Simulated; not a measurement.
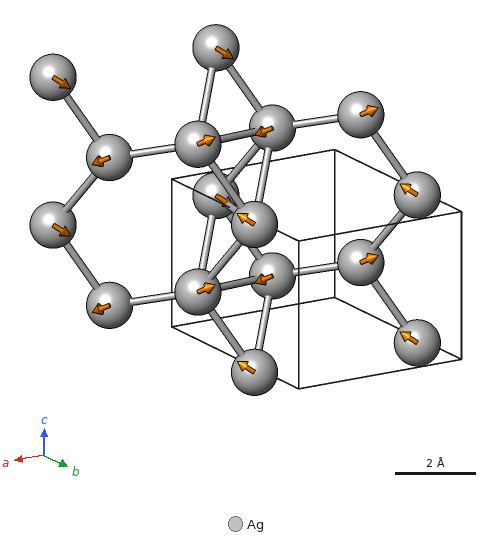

This is a relaxation of crystalline Ag (built on the alpha-gallium_64 type) (coarse preliminary run). The starting structure is drawn; orange arrows show the displacements (the part carried along by the change of the cell is left out), at their true length.

A ball-and-stick model of the cell of the calculation, repeated 2 × 1 × 2 with one cell outlined, seen from a free direction.

Case: alpha-gallium type (Cmce, No. 64).

Level of theory: DFT PBE, scalar-relativistic, plane waves, PAW. Settings: plane-wave cutoff 420 eV; k-point mesh 4 × 4 × 4; occupations gaussian; smearing width 0.1 eV; no spin polarisation; cell and atoms relaxed; force threshold 0.04 eV/Å; at most 70 steps.

Question: What did the optimiser do to the structure, and how much energy did it gain?

Answer: After 20 accepted moves (24 points after the start) the energy has fallen by 647 meV per atom. Largest force component: 1.5 eV/Å at the start, 0.00024 eV/Å at the end. Pressure: 21.10 GPa at the start and 0.05 GPa at the end. The line search rejected the trial steps at points 19, 22 of the run, counted from 0. At 2 points the geometry stayed and the basis and grid were re-selected for the new cell (energy shift of 41.3 meV per atom at most each time). The largest moves relative to the cell, 0.55 Å, are those of Ag atoms. Cell: a = b 4.347 → 3.414 Å (−21.5 %), c 4.424 → 6.133 Å (+38.6 %), γ 118.9° → 90.0°. Volume −2.3 %. Near-neighbour distances that change, for instance: Ag–Ag 5.250 → 2.860 Å, Ag–Ag 4.040 → 2.860 Å, Ag–Ag 2.387 → 2.860 Å, Ag–Ag 2.650 → 3.067 Å. New near contacts form: Ag–Ag (4.04 → 2.86 Å), Ag–Ag (5.25 → 2.86 Å). The space group (tolerance 0.01 Å) goes from Cmce (No. 64) to I4/mmm (No. 139).

Cost: the PBE cell relaxation behind this (4 atoms in its input) needed 2.1 min (wall time) on one thread (processor not recorded). The program was a development build.
